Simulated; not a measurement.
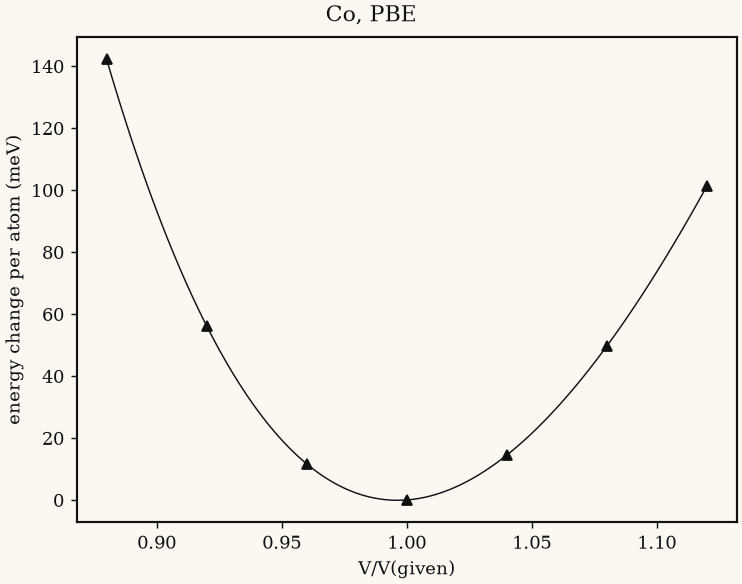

The picture above shows the energy change per atom against V/V(given) for Co, space group Fm-3m (No. 225).

Cell as given: a = 2.445 Å, b = 2.445 Å, c = 2.445 Å, α = 60.00°, β = 60.00°, γ = 60.00°; 1 atom.

Method: plane-wave DFT, scalar-relativistic PAW made under PBE with cores redone for the functional, no dispersion; the given relaxed cell is scaled uniformly, energy at zero smearing counts from the unscaled cell, pressure at the given Fermi-Dirac smearing is positive in compression. Level: PBE, no spin polarisation.

- wave cutoff: 420 eV
- smearing width: 0.1 eV
- k mesh: 18×18×18

V(given) is 10.34 Å³/atom.

Question: Give the fitted equation-of-state parameters.

Answer: A third-order Birch–Murnaghan fit gives V0 = 10.30 Å³/atom, B0 = 256 GPa and B′ = 4.7.

Limits of the calculation: held non-magnetic: a magnetic state may lie lower.

The computed values:

```
V/V(given)  energy change per atom (meV)
      0.88                           142
      0.92                            56
      0.96                            12
      1.00                             0
      1.04                            14
      1.08                            50
      1.12                           101
```

Run times: 7 timed runs behind this (PBE equation of state) needed 1.9 to 3.1 s of wall time each (median 2.8 s), on one thread of Intel Xeon Platinum 8259CL (Skylake/Cascade Lake). Launch command: `dft run input.yaml --threads 1 --pin off --max-ram 3584MiB --backend cpu --events-out ev --progress --plain --runs-dir out`. The hosts were shared with other jobs. The program was a development build.
